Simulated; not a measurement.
# Dielectric response of SrO (110) films, part 4 of 7

How well do thin rocksalt SrO (110) films screen a perpendicular field?

Plane-wave DFT, PBE, built-in PAW (the session's first sound run).

So far. Step 18 (Single point, 16 atoms, units 8, field -0.05 V/Å): The dipole is -0.0630 e·Å, and the gap on the mesh 1.633 eV. Step 19 (Response with the atoms held, 16 atoms, units 8): The induced dipole is that of a conductor 12.11 Å thick.

## (20) Relaxing in the field, 16 atoms, units 8, field 0.05 V/Å

This step: plane-wave DFT, PBE, built-in PAW.

The same pair of relaxations in the field for this thickness.

input.yaml

```yaml
crystal:
  lattice:
    - [3.64867099, 0.0, 0.0]
    - [0.0, 5.16, 0.0]
    - [0.0, 0.0, 30.7703484682]
  atoms:
    - { symbol: Sr, position: [0.5, 0.5, 0.2931534856] }
    - { symbol: O, position: [0.5, 0.0, 0.2969079078] }
    - { symbol: Sr, position: [0.0, 0.0, 0.3479230663] }
    - { symbol: O, position: [0.0, 0.5, 0.345240928] }
    - { symbol: Sr, position: [0.5, 0.5, 0.4107107512] }
    - { symbol: O, position: [0.5, 0.0, 0.4127799646] }
    - { symbol: Sr, position: [0.0, 0.0, 0.4696706771] }
    - { symbol: O, position: [0.0, 0.5, 0.4679379971] }
    - { symbol: Sr, position: [0.5, 0.5, 0.5303293253] }
    - { symbol: O, position: [0.5, 0.0, 0.5320620007] }
    - { symbol: Sr, position: [0.0, 0.0, 0.5892892521] }
    - { symbol: O, position: [0.0, 0.5, 0.5872200318] }
    - { symbol: Sr, position: [0.5, 0.5, 0.6520769355] }
    - { symbol: O, position: [0.5, 0.0, 0.6547590693] }
    - { symbol: Sr, position: [0.0, 0.0, 0.7068465162] }
    - { symbol: O, position: [0.0, 0.5, 0.7030920912] }
kpoints:
  mp_grid: { grid: [8, 6, 1] }
hamiltonian:
  xc: pbe
scf:
  occupations: { method: fixed }
  convergence: { dr2_threshold: 1.0e-10 }
efield:
  axis: 3
  dipole_correction: true
  ramp_position: 0.97
  ramp_width: 0.06
  amplitude: 0.05
relax:
  f_tol: 0.0006
  max_steps: 70
output:
  write_potential: true
  write_density: true
  volumetric_format: npy
```

Started as:

```console
dft run input.yaml --threads 16 --pin off --max-ram 32768MiB --backend cpu --events-out ev --progress --plain --runs-dir out
```

Numbers of over 12 decimals in the logs are rounded to 6 here.

Output:

```text
[...]
Crystal: 16 atoms, lattice volume = 579.318 Å³
Basis set: ecut = 420 eV, 11323 PW (Γ), exchange–correlation on 50×72×432 points (8 copies of the dense FFT grid, shifted against one another)
Bands: 80, of which v1, the nominal top of the filled ones, is band 64 counted from 1 (63 counted from 0)
Symmetry: 4 space group operations
k-points: 20 of 48
[...]
- { symbol: O, position: [0.0, 0.500000, 0.467887] }
    - { symbol: Sr, position: [0.5, 0.500000, 0.530375] }
    - { symbol: O, position: [0.5, 0.0, 0.532024] }
    - { symbol: Sr, position: [0.0, 0.0, 0.589353] }
    - { symbol: O, position: [0.0, 0.500000, 0.587156] }
    - { symbol: Sr, position: [0.5, 0.500000, 0.652105] }
    - { symbol: O, position: [0.5, 0.0, 0.654754] }
    - { symbol: Sr, position: [0.0, 0.0, 0.706930] }
    - { symbol: O, position: [0.0, 0.500000, 0.703015] }
[key lines of the parts left out:]
SCF converged after 7 iterations
Free energy (F): -32914.330806 eV
Fermi energy:    2.309223 eV
Dipole field:    D = 0.024526 V/Å  (p = 0.078521 e·Å, saw-weighted, corrected)
```

Run time: 31 s. Hardware: 16 threads of Arm Neoverse V2, shared host; peak memory 3.5 GiB; 7.8 min of CPU time.

Hardly anything moved in the relaxation; the energy changed by under 0.2 meV an atom.

The relaxation took 5 steps and lowered the energy by 3.9e-4 eV; the largest force on the free atoms ends at 4.7e-4 eV/Å.

The dipole is 0.0785 e·Å, and the gap on the mesh 1.763 eV.

## (21) Relaxing in the field, 16 atoms, units 8, field -0.05 V/Å

The opposite sign, again from the field-free geometry; the difference of the two cancels what relaxes without a field.

Changes to input.yaml since step 20:

```diff
@@ -34,3 +34,3 @@
   ramp_width: 0.06
-  amplitude: 0.05
+  amplitude: -0.05
 relax:
```

Output:

```text
[...]
Crystal: 16 atoms, lattice volume = 579.318 Å³
Basis set: ecut = 420 eV, 11323 PW (Γ), exchange–correlation on 50×72×432 points (8 copies of the dense FFT grid, shifted against one another)
Bands: 80, of which v1, the nominal top of the filled ones, is band 64 counted from 1 (63 counted from 0)
Symmetry: 4 space group operations
k-points: 20 of 48
[...]
- { symbol: O, position: [0.0, 0.500000, 0.467976] }
    - { symbol: Sr, position: [0.5, 0.500000, 0.530283] }
    - { symbol: O, position: [0.5, 0.0, 0.532115] }
    - { symbol: Sr, position: [0.0, 0.0, 0.589222] }
    - { symbol: O, position: [0.0, 0.500000, 0.587295] }
    - { symbol: Sr, position: [0.5, 0.500000, 0.652054] }
    - { symbol: O, position: [0.5, 0.0, 0.654777] }
    - { symbol: Sr, position: [0.0, 0.0, 0.706786] }
    - { symbol: O, position: [0.0, 0.500000, 0.703178] }
[key lines of the parts left out:]
SCF converged after 7 iterations
Free energy (F): -32914.330806 eV
Fermi energy:    2.308747 eV
Dipole field:    D = -0.024528 V/Å  (p = -0.078527 e·Å, saw-weighted, corrected)
```

Elapsed: 26 s, on 16 threads; peak memory 3.5 GiB; 6.5 min of CPU time.

No atom moved by 0.005 Å in the relaxation.

The relaxation took 4 steps and lowered the energy by 3.9e-4 eV; the largest force on the free atoms ends at 5.2e-4 eV/Å.

The dipole is -0.0785 e·Å, and the gap on the mesh 1.763 eV.

## (22) Response with the atoms relaxed, 16 atoms, units 8

This step: plane-wave DFT, PBE, built-in PAW; response to a field along the normal, atoms relaxed.

The local field over applied field oscillates, so the rows of the table below give means over windows of 2.5 Å about each position, cut where the curve ends. Its maxima inside the range that stand out by 2 % of the span (Å: value): 11.0: 0.232, 15.4: 0.112, 19.8: 0.235. Its minima: 9.1: -0.163, 12.8: -0.0511, 17.9: -0.0529, 21.7: -0.166.

Local field over the applied field, running mean. From the potentials at -0.05 and 0.05 V/Å; running mean over 1.824 Å, taken twice. Table of local field over applied field by z; means over each step:

```csv
z (Å),local field over applied field
5.0,0.973
7.5,0.545
10.0,0.0282
12.5,0.0330
15.0,0.0869
17.5,0.00533
20.0,0.116
22.5,0.230
25.0,0.943
```

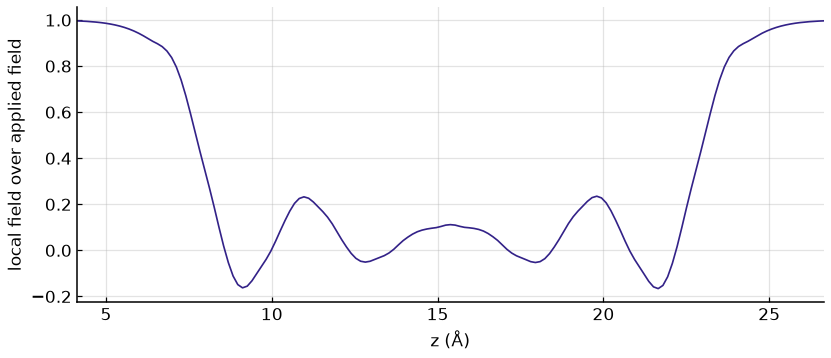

Local field over applied field against z.

The induced dipole is that of a conductor 15.09 Å thick.

## (23) Relaxation, 18 atoms, units 9

This step: plane-wave DFT, PBE, built-in PAW.

System of this step: SrO (110), 9 units. The cell holds 18 atoms: 9 Sr and 9 O. Its edges and angles: a = 3.649 Å, b = 5.160 Å, c = 32.595 Å, α = 90.0°, β = 90.0°, γ = 90.0°. It derives from SrO (rocksalt SrO). Vacuum lies along c.

The next thickness, treated alike, so that differences show the interior and the faces cancel.

input.yaml

```yaml
crystal:
  lattice:
    - [3.64867099, 0.0, 0.0]
    - [0.0, 5.16, 0.0]
    - [0.0, 0.0, 32.5946839637]
  atoms:
    - { symbol: Sr, position: [0.5, 0.5, 0.2761186459] }
    - { symbol: O, position: [0.5, 0.0, 0.2761186459] }
    - { symbol: Sr, position: [0.0, 0.0, 0.3320889844] }
    - { symbol: O, position: [0.0, 0.5, 0.3320889844] }
    - { symbol: Sr, position: [0.5, 0.5, 0.388059323] }
    - { symbol: O, position: [0.5, 0.0, 0.388059323] }
    - { symbol: Sr, position: [0.0, 0.0, 0.4440296615] }
    - { symbol: O, position: [0.0, 0.5, 0.4440296615] }
    - { symbol: Sr, position: [0.5, 0.5, 0.5] }
    - { symbol: O, position: [0.5, 0.0, 0.5] }
    - { symbol: Sr, position: [0.0, 0.0, 0.5559703385] }
    - { symbol: O, position: [0.0, 0.5, 0.5559703385] }
    - { symbol: Sr, position: [0.5, 0.5, 0.611940677] }
    - { symbol: O, position: [0.5, 0.0, 0.611940677] }
    - { symbol: Sr, position: [0.0, 0.0, 0.6679110156] }
    - { symbol: O, position: [0.0, 0.5, 0.6679110156] }
    - { symbol: Sr, position: [0.5, 0.5, 0.7238813541] }
    - { symbol: O, position: [0.5, 0.0, 0.7238813541] }
kpoints:
  mp_grid: { grid: [8, 6, 1] }
hamiltonian:
  xc: pbe
scf:
  occupations: { method: fixed }
  convergence: { dr2_threshold: 1.0e-09 }
efield:
  axis: 3
  dipole_correction: true
  ramp_position: 0.97
  ramp_width: 0.06
relax:
  f_tol: 0.003
  max_steps: 100
output:
  write_potential: true
  write_density: true
  volumetric_format: npy
```

Output:

```text
[...]
Crystal: 18 atoms, lattice volume = 613.665 Å³
Basis set: ecut = 420 eV, 11997 PW (Γ), exchange–correlation on 50×72×450 points (8 copies of the dense FFT grid, shifted against one another)
Bands: 90, of which v1, the nominal top of the filled ones, is band 72 counted from 1 (71 counted from 0)
Symmetry: 4 space group operations
k-points: 20 of 48
[...]
- { symbol: O, position: [-7.450539602744003e-19, 0.500000, 0.557473] }
    - { symbol: Sr, position: [0.5, 0.500000, 0.612550] }
    - { symbol: O, position: [0.5, 0, 0.611227] }
    - { symbol: Sr, position: [-1.956330612802792e-18, 0, 0.671856] }
    - { symbol: O, position: [-3.0313370434449927e-18, 0.500000, 0.674024] }
    - { symbol: Sr, position: [0.5, 0.500000, 0.723448] }
    - { symbol: O, position: [0.5, 0, 0.720161] }
[key lines of the parts left out:]
SCF converged after 6 iterations
Free energy (F): -37028.933933 eV
Fermi energy:    2.661209 eV
Dipole field:    D = -0.000000 V/Å  (p = -0.000000 e·Å, saw-weighted, corrected)
Work function:   Φ+ = 3.1616 eV   Φ− = 3.1614 eV
```

Wall time 49 s (16 threads); peak memory 4.2 GiB.

The steps of the relaxation:

```csv
step,energy less that of the first step (eV),largest force component (eV/Å)
1,0.0000,0.9394
2,-0.3210,0.6682
3,-0.3788,0.2551
4,-0.4004,0.1166
5,-0.4037,0.0198
6,-0.4038,0.0032
7,-0.4038,0.0001
```

The run keeps the 4 symmetry operations that it works with, so distortions that break them were not tested.

The atoms that moved most (Å):

```csv
atom,dx,dy,dz,length
O16,0.000,0.000,0.199,0.199
O4,0.000,0.000,-0.199,0.199
Sr15,0.000,0.000,0.129,0.129
Sr3,0.000,0.000,-0.129,0.129
O2,0.000,0.000,0.121,0.121
O18,0.000,0.000,-0.121,0.121
O8,0.000,0.000,-0.049,0.049
O12,0.000,0.000,0.049,0.049
```

The relaxation took 7 steps and lowered the energy by 0.40 eV; the largest force on the free atoms ends at 1.2e-4 eV/Å.

The gap is 1.82 eV, with the valence edge 3.16 eV and the conduction edge 1.35 eV under the upper vacuum level.

## (24) The relaxed film, single point, 18 atoms, units 9

The next thickness, treated alike, so that differences show the interior and the faces cancel.

input.yaml

```yaml
crystal:
  lattice:
    - [3.64867099, 0.0, 0.0]
    - [0.0, 5.16, 0.0]
    - [0.0, 0.0, 32.5946839637]
  atoms:
    - { symbol: Sr, position: [0.5, 0.5, 0.2765518345] }
    - { symbol: O, position: [0.5, 0.0, 0.279838828] }
    - { symbol: Sr, position: [0.0, 0.0, 0.3281439585] }
    - { symbol: O, position: [0.0, 0.5, 0.3259761748] }
    - { symbol: Sr, position: [0.5, 0.5, 0.3874502732] }
    - { symbol: O, position: [0.5, 0.0, 0.3887734545] }
    - { symbol: Sr, position: [0.0, 0.0, 0.4431663981] }
    - { symbol: O, position: [0.0, 0.5, 0.4425272241] }
    - { symbol: Sr, position: [0.5, 0.5, 0.4999999967] }
    - { symbol: O, position: [0.5, 0.0, 0.4999999997] }
    - { symbol: Sr, position: [0.0, 0.0, 0.5568335961] }
    - { symbol: O, position: [0.0, 0.5, 0.5574727726] }
    - { symbol: Sr, position: [0.5, 0.5, 0.6125497208] }
    - { symbol: O, position: [0.5, 0.0, 0.6112265435] }
    - { symbol: Sr, position: [0.0, 0.0, 0.6718560423] }
    - { symbol: O, position: [0.0, 0.5, 0.67402384] }
    - { symbol: Sr, position: [0.5, 0.5, 0.723448168] }
    - { symbol: O, position: [0.5, 0.0, 0.7201611747] }
kpoints:
  mp_grid: { grid: [8, 6, 1] }
hamiltonian:
  xc: pbe
scf:
  occupations: { method: fixed }
  convergence: { dr2_threshold: 1.0e-09 }
efield:
  axis: 3
  dipole_correction: true
  ramp_position: 0.97
  ramp_width: 0.06
output:
  eigenvalues: true
  write_potential: true
  write_density: true
  volumetric_format: npy
```

Output:

```text
[...]
Crystal: 18 atoms, lattice volume = 613.665 Å³
Basis set: ecut = 420 eV, 11997 PW (Γ)
Bands: 90, of which v1, the nominal top of the filled ones, is band 72 counted from 1 (71 counted from 0)
Symmetry: 4 space group operations
k-points: 20 of 48
[...]
k-point 0: bands = [... 68 lower, 2.4523, 2.4524, 2.6403, 2.6611, 4.4758, 4.4975, 5.5418, 5.8037, ... 14 higher]
  k-point 1: bands = [... 68 lower, 2.1941, 2.3018, 2.6108, 2.6316, 4.6237, 4.6388, 5.6681, 5.9666, ... 14 higher]
  k-point 2: bands = [... 68 lower, 2.1023, 2.2378, 2.5543, 2.5751, 4.9547, 4.9628, 5.9688, 6.3485, ... 14 higher]
  k-point 19: bands = [... 68 lower, 2.1108, 2.1313, 2.4159, 2.4171, 6.5269, 6.5271, 7.6866, 7.6870, ... 14 higher]
[key lines of the parts left out:]
SCF converged after 10 iterations
Free energy (F): -37028.934810 eV
Fermi energy:    2.661069 eV
Dipole field:    D = -0.000001 V/Å  (p = -0.000002 e·Å, saw-weighted, corrected)
Work function:   Φ+ = 3.1620 eV   Φ− = 3.1618 eV
```

Elapsed: 12 s, on 16 threads; peak memory 4.1 GiB; 2.9 min of CPU time.

The gap is 1.81 eV, with the valence edge 3.16 eV and the conduction edge 1.35 eV under the upper vacuum level.

## (25) Single point, 18 atoms, units 9, field 0.05 V/Å

Changes to input.yaml since step 24:

```diff
@@ -30,3 +30,3 @@
   occupations: { method: fixed }
-  convergence: { dr2_threshold: 1.0e-09 }
+  convergence: { dr2_threshold: 1.0e-10 }
 efield:
@@ -36,4 +36,4 @@
   ramp_width: 0.06
+  amplitude: 0.05
 output:
-  eigenvalues: true
   write_potential: true
```

Output:

```text
[...]
Crystal: 18 atoms, lattice volume = 613.665 Å³
Basis set: ecut = 420 eV, 11997 PW (Γ)
Bands: 90, of which v1, the nominal top of the filled ones, is band 72 counted from 1 (71 counted from 0)
Symmetry: 4 space group operations
k-points: 20 of 48
[...]
k-point 0: bands = [... 68 lower, 2.3618, 2.5424, 2.5649, 2.7366, 4.3381, 4.6311, 5.5295, 5.6919, ... 14 higher]
  k-point 1: bands = [... 68 lower, 2.2014, 2.3400, 2.5355, 2.7071, 4.4818, 4.7770, 5.6586, 5.8471, ... 14 higher]
  k-point 2: bands = [... 68 lower, 2.0741, 2.2698, 2.4790, 2.6505, 4.8128, 5.1017, 5.9579, 6.2412, ... 14 higher]
  k-point 19: bands = [... 68 lower, 2.0361, 2.2064, 2.3232, 2.5094, 6.4116, 6.6417, 7.5544, 7.7004, ... 14 higher]
[key lines of the parts left out:]
SCF converged after 16 iterations
Free energy (F): -37028.936564 eV
Fermi energy:    2.736640 eV
Dipole field:    D = 0.020680 V/Å  (p = 0.070134 e·Å, saw-weighted, corrected)
```

Elapsed: 14 s, on 16 threads; peak memory 4.1 GiB; 3.7 min of CPU time.

The dipole is 0.0701 e·Å, and the gap on the mesh 1.601 eV.

## (26) Single point, 18 atoms, units 9, field -0.05 V/Å

Changes to input.yaml since step 25:

```diff
@@ -36,3 +36,3 @@
   ramp_width: 0.06
-  amplitude: 0.05
+  amplitude: -0.05
 output:
```

Output:

```text
[...]
Crystal: 18 atoms, lattice volume = 613.665 Å³
Basis set: ecut = 420 eV, 11997 PW (Γ)
Bands: 90, of which v1, the nominal top of the filled ones, is band 72 counted from 1 (71 counted from 0)
Symmetry: 4 space group operations
k-points: 20 of 48
[...]
k-point 0: bands = [... 68 lower, 2.3618, 2.5424, 2.5649, 2.7366, 4.3381, 4.6311, 5.5295, 5.6919, ... 14 higher]
  k-point 1: bands = [... 68 lower, 2.2014, 2.3400, 2.5355, 2.7071, 4.4818, 4.7770, 5.6586, 5.8471, ... 14 higher]
  k-point 2: bands = [... 68 lower, 2.0741, 2.2698, 2.4791, 2.6505, 4.8128, 5.1017, 5.9579, 6.2412, ... 14 higher]
  k-point 19: bands = [... 68 lower, 2.0361, 2.2064, 2.3232, 2.5094, 6.4116, 6.6417, 7.5544, 7.7004, ... 14 higher]
[key lines of the parts left out:]
SCF converged after 16 iterations
Free energy (F): -37028.936564 eV
Fermi energy:    2.736636 eV
Dipole field:    D = -0.020681 V/Å  (p = -0.070135 e·Å, saw-weighted, corrected)
```

It took 14 s on 16 threads; peak memory 4.1 GiB.

The dipole is -0.0701 e·Å, and the gap on the mesh 1.601 eV.

## (27) Response with the atoms held, 18 atoms, units 9

This step: plane-wave DFT, PBE, built-in PAW; response to a field along the normal, atoms held.

Local field over the applied field, running mean. From the potentials at -0.05 and 0.05 V/Å; running mean over 1.824 Å, taken twice. Table of local field over applied field by z:

```csv
z (Å),local field over applied field
5.0,0.983
7.5,0.619
10.0,0.182
12.5,0.273
15.0,0.263
17.5,0.264
20.0,0.270
22.5,0.187
25.0,0.590
27.5,0.980
```

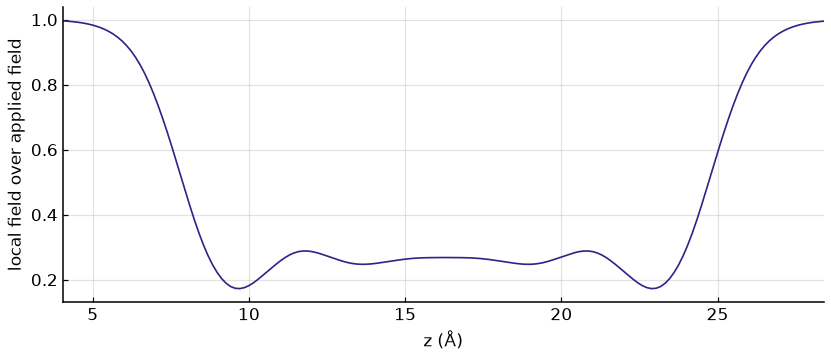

Local field over applied field against z.

The induced dipole is that of a conductor 13.48 Å thick.

## (28) Relaxing the film, 24 atoms, units 12

This step: plane-wave DFT, PBE, built-in PAW.

System of this step: SrO (110), 12 units. The cell holds 24 atoms: 12 Sr and 12 O. Cell: a = 3.649 Å, b = 5.160 Å, c = 38.068 Å, α = 90.0°, β = 90.0°, γ = 90.0°. It derives from SrO (rocksalt SrO). Vacuum lies along c.

The next thickness, treated alike, so that differences show the interior and the faces cancel.

input.yaml

```yaml
crystal:
  lattice:
    - [3.64867099, 0.0, 0.0]
    - [0.0, 5.16, 0.0]
    - [0.0, 0.0, 38.0676904501]
  atoms:
    - { symbol: Sr, position: [0.5, 0.5, 0.2364209621] }
    - { symbol: O, position: [0.5, 0.0, 0.2364209621] }
    - { symbol: Sr, position: [0.0, 0.0, 0.2843444235] }
    - { symbol: O, position: [0.0, 0.5, 0.2843444235] }
    - { symbol: Sr, position: [0.5, 0.5, 0.332267885] }
    - { symbol: O, position: [0.5, 0.0, 0.332267885] }
    - { symbol: Sr, position: [0.0, 0.0, 0.3801913464] }
    - { symbol: O, position: [0.0, 0.5, 0.3801913464] }
    - { symbol: Sr, position: [0.5, 0.5, 0.4281148078] }
    - { symbol: O, position: [0.5, 0.0, 0.4281148078] }
    - { symbol: Sr, position: [0.0, 0.0, 0.4760382693] }
    - { symbol: O, position: [0.0, 0.5, 0.4760382693] }
    - { symbol: Sr, position: [0.5, 0.5, 0.5239617307] }
    - { symbol: O, position: [0.5, 0.0, 0.5239617307] }
    - { symbol: Sr, position: [0.0, 0.0, 0.5718851922] }
    - { symbol: O, position: [0.0, 0.5, 0.5718851922] }
    - { symbol: Sr, position: [0.5, 0.5, 0.6198086536] }
    - { symbol: O, position: [0.5, 0.0, 0.6198086536] }
    - { symbol: Sr, position: [0.0, 0.0, 0.667732115] }
    - { symbol: O, position: [0.0, 0.5, 0.667732115] }
    - { symbol: Sr, position: [0.5, 0.5, 0.7156555765] }
    - { symbol: O, position: [0.5, 0.0, 0.7156555765] }
    - { symbol: Sr, position: [0.0, 0.0, 0.7635790379] }
    - { symbol: O, position: [0.0, 0.5, 0.7635790379] }
kpoints:
  mp_grid: { grid: [8, 6, 1] }
hamiltonian:
  xc: pbe
scf:
  occupations: { method: fixed }
  convergence: { dr2_threshold: 1.0e-09 }
efield:
  axis: 3
  dipole_correction: true
  ramp_position: 0.97
  ramp_width: 0.06
relax:
  f_tol: 0.003
  max_steps: 100
output:
  write_potential: true
  write_density: true
  volumetric_format: npy
```

Output:

```text
[...]
Crystal: 24 atoms, lattice volume = 716.706 Å³
Basis set: ecut = 420 eV, 13975 PW (Γ), exchange–correlation on 50×72×512 points (8 copies of the dense FFT grid, shifted against one another)
Bands: 120, of which v1, the nominal top of the filled ones, is band 96 counted from 1 (95 counted from 0)
Symmetry: 4 space group operations
k-points: 20 of 48
[...]
- { symbol: O, position: [0.5, 0.0, 0.622297] }
    - { symbol: Sr, position: [2.3404126468129286e-18, 0.0, 0.669079] }
    - { symbol: O, position: [0, 0.5, 0.667710] }
    - { symbol: Sr, position: [0.5, 0.5, 0.719833] }
    - { symbol: O, position: [0.5, 0.0, 0.721827] }
    - { symbol: Sr, position: [8.310506656074848e-19, 0.0, 0.764057] }
    - { symbol: O, position: [-4.227752889821958e-18, 0.5, 0.761146] }
[key lines of the parts left out:]
SCF converged after 7 iterations
Free energy (F): -49372.823816 eV
Fermi energy:    3.472854 eV
Dipole field:    D = -0.000000 V/Å  (p = -0.000000 e·Å, saw-weighted, corrected)
Work function:   Φ+ = 3.1690 eV   Φ− = 3.1691 eV
```

Run time: 78 s. Hardware: 16 threads; peak memory 6.1 GiB.

The relaxation took 6 steps and lowered the energy by 0.42 eV; the largest force on the free atoms ends at 6.3e-4 eV/Å.

The gap is 1.84 eV, with the valence edge 3.17 eV and the conduction edge 1.33 eV under the upper vacuum level.

(Continued in part 5 of 7.)

[Logs are printed without paths, hosts, clocks, repeated set-up lines and the standing remarks that a program may print on its own settings, such as how far it seeks lower states.]

[Hosts, paths, dates, database ids (printed as entryN), source tags and the programs' standing remarks are cut or masked in the printed files.]

[Maps of the electrostatic potential energy from the program leave out the sawtooth potential of an applied field or a dipole correction, so their vacuum need not be flat; planar profiles and work functions include it.]
